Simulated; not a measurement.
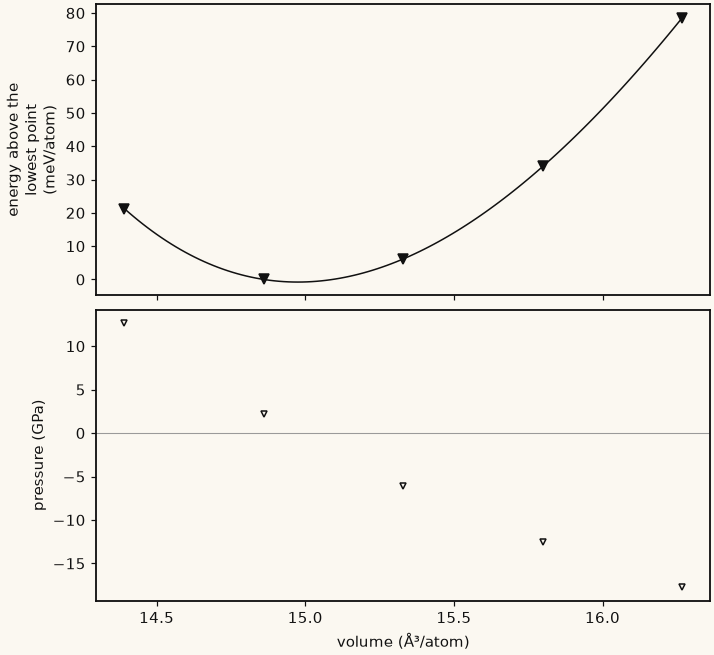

The picture above shows the energy above the lowest point and pressure against volume for Pt, space group Fm-3m (No. 225) (one of a set of cubic test structures, which need not be the stable phase).

Calculation (development build): equation of state of a cubic crystal from periodic Kohn-Sham density functional theory without spin, third-order Birch-Murnaghan fit to the free energies; pressure corrected for the finite basis. Level: HSE06.

- structure type: fcc
- atoms in cell: 1
- space group number: 225
- lattice centring: face-centred primitive
- k mesh: 6×6×6
- occupation method: Fermi–Dirac
- occupation width: 0.1 eV
- wave cutoff: 570 eV
- datasets: hand-made PAW
- density tolerance: 1e-10 eV
- bands: 13
- density cutoff ratio: 4
- search for lower states: default
- exchange singularity: regularized

Give the fitted equation-of-state parameters.

Answer. A third-order Birch–Murnaghan fit gives V0 = 14.98 Å³/atom, B0 = 281 GPa.

Read off the course of the pressure.

Answer. It falls from 12.7 GPa at volume 14.39 Å³/atom to −17.8 GPa at 16.27 Å³/atom, and changes sign near 14.99 Å³/atom.

Note: coarse k-mesh, values are not converged in k.
